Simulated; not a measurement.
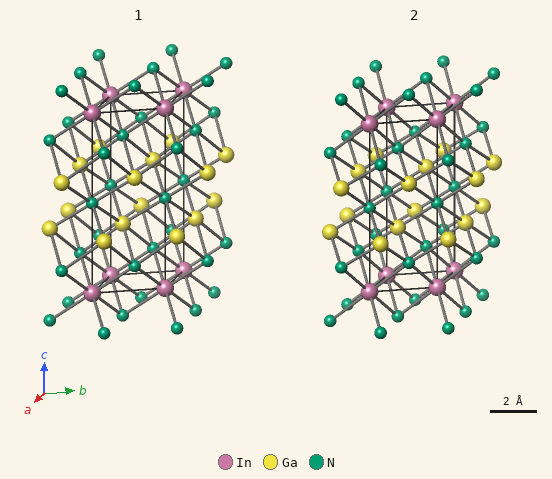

Two geometries of solid InGa$_{2}$N$_{3}$ (built on the CaSm2S3-164 type type), drawn at one scale. One is the start of a relaxation, the other its converged end. Style: ball-and-stick. Shown: the cell of the calculation, slightly off an axis.

These are results of an electronic-structure code, DFT, PBEsol, plane waves, PAW, not measurements. (plane-wave cutoff 420 eV; k-point mesh 9 × 9 × 4; occupations fermi dirac; smearing width 0.03 eV; no spin polarisation; cell and atoms relaxed; force threshold 0.01 eV/Å; at most 120 steps)

Q: Which of the two is the end point?

A: Structure 2 is the relaxed one. Over 6 accepted moves (9 points after the start) the energy falls by 302 meV per atom. Largest force component: 1.3 eV/Å at the start, 0.00021 eV/Å at the end. The pressure goes from −24.45 to −0.01 GPa. The line search rejected the trial step at point 2 of the run, counted from 0. At 2 points the geometry stayed and the basis and grid were re-selected for the new cell (energy shift of 3.4 meV per atom at most each time). The largest moves relative to the cell, 0.16 Å, are those of N atoms. Largest moves by element: N 0.16 Å, Ga 0.02 Å. In stays in place. Cell: a = b 3.324 → 3.085 Å (−7.2 %), c 8.137 → 7.596 Å (−6.6 %). Volume −19.6 %. Some distances before and after: Ga–N 2.405 → 2.131 Å, Ga–N 2.301 → 2.151 Å, In–N 2.346 → 2.280 Å. Bond angles that change, for instance: Ga–N–Ga 87.4° → 92.8°, N–Ga–N 87.4° → 92.8°, In–N–In 90.2° → 85.1°. The space group stays P-3m1 (No. 164). The run took 37 s on 2 threads of Arm Neoverse V1, on a shared host, peak memory 0.45 GiB.
